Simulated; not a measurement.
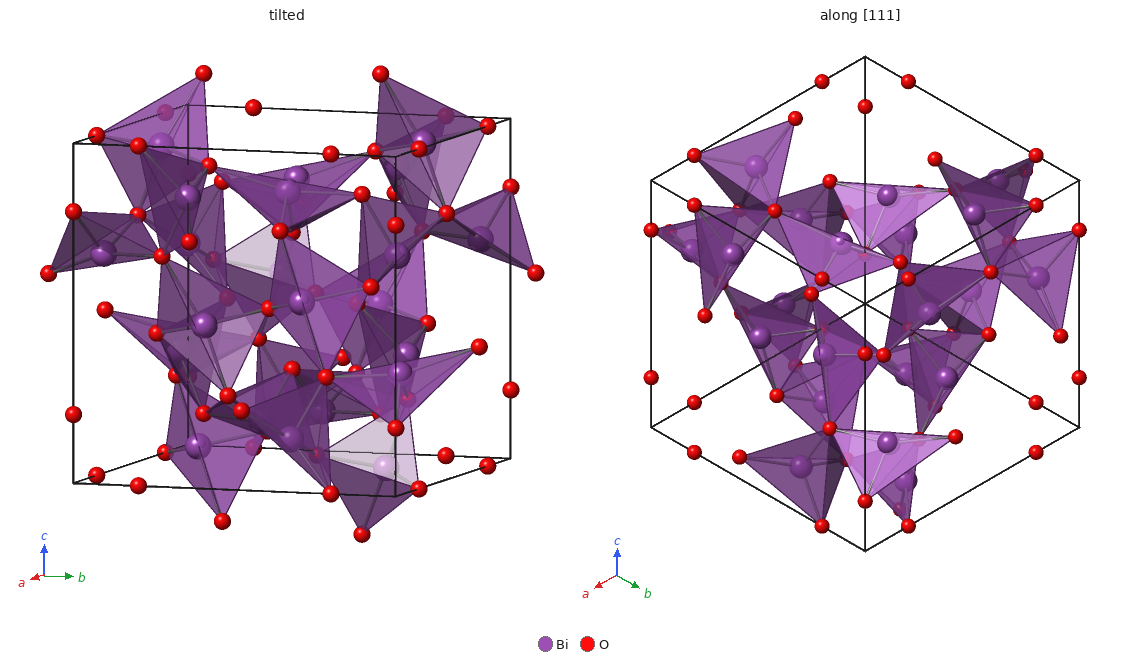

Crystal structure, polyhedral style, seen slightly off an axis and along [111]. The wireframe shows the conventional unit cell. A few atoms beyond the faces are included. Cell: a = 10.080 Å, b = 10.080 Å, c = 10.080 Å, α = 90.00°, β = 90.00°, γ = 90.00°.

Chemical formula Bi2O3. The atoms follow space group I23 (No. 197); the Bravais lattice is body-centred cubic. Cell content 24 Bi, 36 O; Z = 12. Bi is coordinated by four O at about 2.1 to 2.5 Å. O takes two kinds of site: 24f with three Bi at about 2.1 to 2.5 Å; 12d with two Bi in a bent arrangement at about 2.1 Å. Not all metal-metal contacts are counted. The bonds build a three-dimensional framework.

The structure comes from a structure as deposited in the Crystallography Open Database. Earlier steps of the study may have refined or changed the cell and positions. It was the input of a calculation with the program.

The run behind this (30 atoms in its input) took 11 min on one thread of Intel Xeon 6975P-C (Granite Rapids). The host was shared, so the time is rough. The program was a development build.
